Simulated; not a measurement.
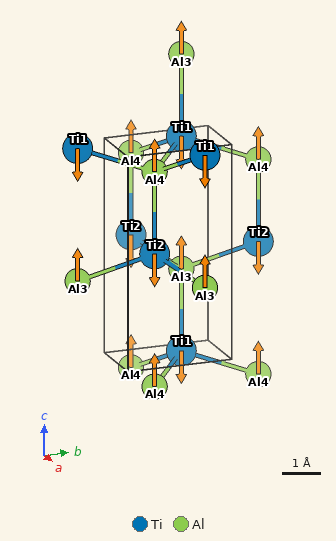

This is a relaxation of solid TiAl (built on the wurtzite_186 type) (coarse preliminary run). The starting structure is drawn; orange arrows show the displacements (the part carried along by the change of the cell is left out), 3 times their true length.

The picture is a ball-and-stick view of the cell of the calculation, seen slightly off an axis.

Case: wurtzite type (P6_3mc, No. 186).

Theory: DFT PBE, scalar-relativistic, plane waves, PAW.

Input file:
```yaml
crystal:
  lattice:
    - [3.6502070869, 0.0, 0.0]
    - [-1.8251035434, 3.1611720663, 0.0]
    - [0.0, 0.0, 5.8456807714]
  atoms:
    - { symbol: Ti, position: [0.3333333333, 0.6666666667, 0.0] }
    - { symbol: Ti, position: [0.6666666667, 0.3333333333, 0.5] }
    - { symbol: Al, position: [0.3333333333, 0.6666666667, 0.3821] }
    - { symbol: Al, position: [0.6666666667, 0.3333333333, 0.8821] }
basis:
  ecutwfc: 420
kpoints:
  mp_grid: { grid: [6, 6, 4] }
hamiltonian:
  xc: pbe
scf:
  occupations: { method: gaussian, width: 0.1 }
  lower_state_search: "off"
output:
  forces: true
  stress: true
  eigenvalues: true
relax:
  adjacent_minimum: "off"
  f_tol: 0.04
  max_steps: 70
  cell: { stress_tol: 0.4 }
```

Command:
```bash
dft run input.yaml --threads 1 --pin off --max-ram 2560MiB --backend cpu --events-out ev --progress --plain --runs-dir out
```

**What did the optimiser do to the structure, and how much energy did it gain?**

The largest moves relative to the cell, 0.30 Å, are those of Ti1, Ti2, Al3 and Al4. Ti1 goes along −c. By element the largest moves are Ti 0.30 Å, Al 0.30 Å. The volume changes by +41.9 %, with a = b 3.650 → 4.621 Å (+26.6 %), c 5.846 → 5.176 Å (−11.5 %). Among the contacts that change: Ti1–Al3 3.612 → 2.588 Å, Ti1–Al4 2.217 → 2.668 Å, Ti1–Al3 (another image) 2.234 → 2.588 Å. New near contacts form: Ti1–Al3 (3.61 → 2.59 Å), Ti2–Al4 (3.61 → 2.59 Å). Bond angles that change, for instance: Al3–Ti1–Al4 108.1° → 90.0°, Ti1–Al3–Ti2 108.1° → 90.0°, Al4–Ti1–Al4 110.8° → 120.0°. The space group (tolerance 0.01 Å) goes from P6_3mc (No. 186) to P6_3/mmc (No. 194). The energy falls by 1493 meV per atom in 9 accepted moves (11 points after the start). The largest force component goes from 0.58 to 0.0031 eV/Å. Pressure: 40.28 GPa at the start and −0.03 GPa at the end. The SCF was repeated twice at an unchanged geometry on a basis and grid sized afresh for the cell, which shifted the energy by 67.2 meV per atom at most.

Time and hardware: the PBE cell relaxation behind this (4 atoms in its input) needed 19 s (wall time) on one thread of Intel Xeon 6975P-C (Granite Rapids), with a peak memory of 0.41 GiB. The host was shared, and the program was a development build.
